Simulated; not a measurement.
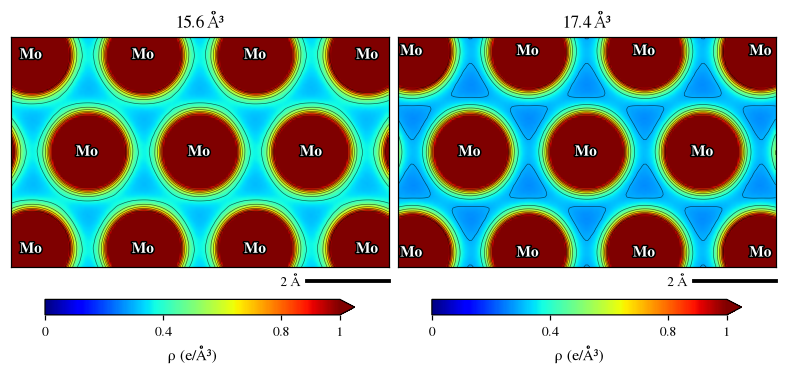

Mo. The valence pseudo-density of cells scaled evenly to different volumes (given per atom above each panel), on the (001) plane of each (indices in the axes of the cell below), at one length scale and on one colour scale.

A generated structure, not necessarily the stable one; computed without spin polarisation.

Method: DFT, PBEsol, plane waves (420 eV) with PAW, scalar-relativistic.

The density is the valence pseudo-density of a PAW calculation; it isn't the true density close to the nuclei.

The largest cell:

```xyz
4
Lattice="2.8547 0.0000 0.0000 -1.4274 2.4723 0.0000 0.0000 0.0000 9.8868" Properties=species:S:1:pos:R:3 pbc="T T T"
Mo    0.0000    0.0000    0.0000
Mo    0.0000    0.0000    4.9434
Mo    0.0000    1.6482    2.4717
Mo    1.4274    0.8241    7.4151
```

| volume (Å³/atom) | Mo–Mo contact in the plane (Å) | ρ at its midpoint (e/Å³) | pressure (GPa) | 
| --- | --- | --- | --- |
| 15.58 | 2.749 | 0.367 | 0.0 | 
| 16.82 | 2.820 | ? | ? | 
| 17.44 | 2.855 | 0.315 | −23.0 | 

Estimate the missing row, and compare with the calculation.

Answer. Over the known rows ln ρ falls by 1.44 per Å of Mo–Mo distance (the line through the two), which gives 0.331 e/Å³ at 2.820 Å; the calculation gives 0.331 e/Å³. For the pressure, a straight line in volume between the neighbouring rows gives −15.3 GPa; the calculation gives −16.9, lower because pressure rises ever faster on compression.

Cost: 3 timed runs behind this (PBEsol equation of state; inputs of 4 atoms) took 4.4 to 5.5 s of wall time each, on 2 threads of Arm Neoverse V1. Launch command: `dft run input.yaml --threads 2 --pin off --max-ram 5120MiB --backend cpu --events-out ev --progress --plain --runs-dir out`. The hosts were shared with other jobs. The program was a development build.
